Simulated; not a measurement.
The input:

```
crystal:
  lattice:
    - [4.315559, 0.0, 0.0]
    - [-2.15778, 3.737387, 0.0]
    - [-2.15778, 1.245796, 7.216205]
  atoms:
    - { symbol: "Y", position: [0.5, 0.5, 0.5] }
    - { symbol: Rb, position: [0.0, 0.0, 0.0] }
    - { symbol: S, position: [0.2426, 0.7574, 0.7278] }
    - { symbol: S, position: [0.7574, 0.2426, 0.2722] }
  symmetry: { tolerance: 0.0003 }
kpoints:
  mp_grid: { grid: [7, 7, 7], shift: [0, 0, 0] }
  band_path:
    path:
      - [0.0, 0.0, 0.0]
      - [0.0, 0.0, 0.5]
      - [0.62692791, -0.31346396, 0.18653604]
      - [0.68653604, -0.37307209, -0.18653604]
      - [0.5, 0.0, 0.0]
      - [0.0, 0.0, 0.0]
      - [0.68653604, -0.34326802, -0.34326802]
      - [0.65673198, -0.34326802, 0.0]
      - [0.5, -0.5, 0.0]
      - [0.0, 0.0, 0.0]
    npoints: 6
magnetization:
  spin_polarized: false
scf:
  occupations: { method: gaussian, width: 0.0182 }
  lower_state_search: "off"
  max_iter: 200
hamiltonian:
  pseudopotentials: { kind: paw }
  xc: pbe
basis:
  ecutwfc: 420
  fft_grid_basis: typed
output:
  forces: true
  stress: true
  eigenvalues: true
  bader: true
  populations: true
  elf: true
  write_potential: true
  volumetric_format: npy
  dos:
    e_range: [-12, 8]
    de: 0.05
    projected: { site_lists: { Rb: [Rb], S: [S], "Y": ["Y"] } }
checkpoint:
  read: saved_state
```

What Bader charges does it give?

The Bader charges are Y +2.00 e, Rb +0.77 e and S −1.38 e. Summed over the cell, Y gives up most (2.0 e) and S takes most (2.8 e).

The structure was built from a prototype or by substitution, so it need not be a known phase. The atoms aren't at rest in this cell (largest force 1.9 eV/Å), so the relaxed material can differ.

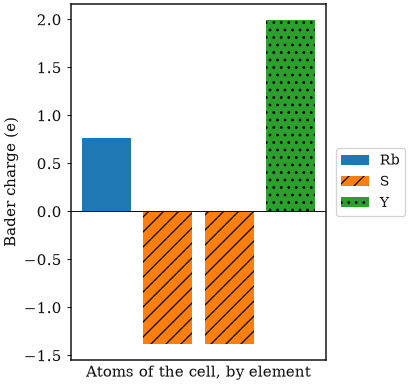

Bader charges of the atoms (positive: electrons lost).

Cost: the run behind this (4 atoms in its input) took 43 s of wall time on one thread (processor not recorded). The program was a development build.
